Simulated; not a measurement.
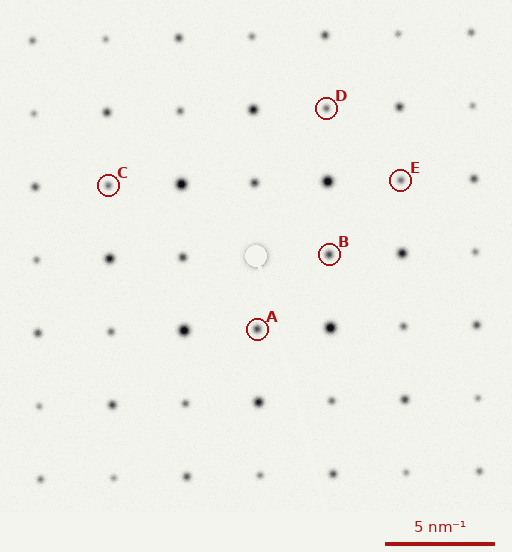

Computed electron diffraction pattern, 200 kV, single scattering only, B = 0.3 Å². The zone axis points towards the electron source and the pattern is seen from the source side.

Crystal: InP, space group F-43m (No. 216), a = 5.91 Å. Structure: the geometry relaxed with DFT, PAW plane waves, r2scan; the starting structure was generated, so it need not be a known form of this composition.

Spot A is indexed -2 0 0 and spot B 0 -2 0.

**Give hkl for C, D, E.**

C = −A − 2B = 2 4 0 (d = 1.321 Å). D = −2A + B = 4 -2 0 (d = 1.321 Å). E = −A + 2B = 2 -4 0 (d = 1.321 Å).

**Which zone axis is this?**

The cross product of A and B is parallel to [001]; every spot obeys hu + kv + lw = 0.

**What are the spacings of A and B and the angle between them?**

d(A) = 2.954 Å, d(B) = 2.954 Å, and the angle is 90.0°.

The run behind this (2 atoms in its input) needed 20 s on 2 threads of Arm Neoverse V2, with a peak memory of 0.49 GiB. The host was shared, so the time is rough. The program was a development build.
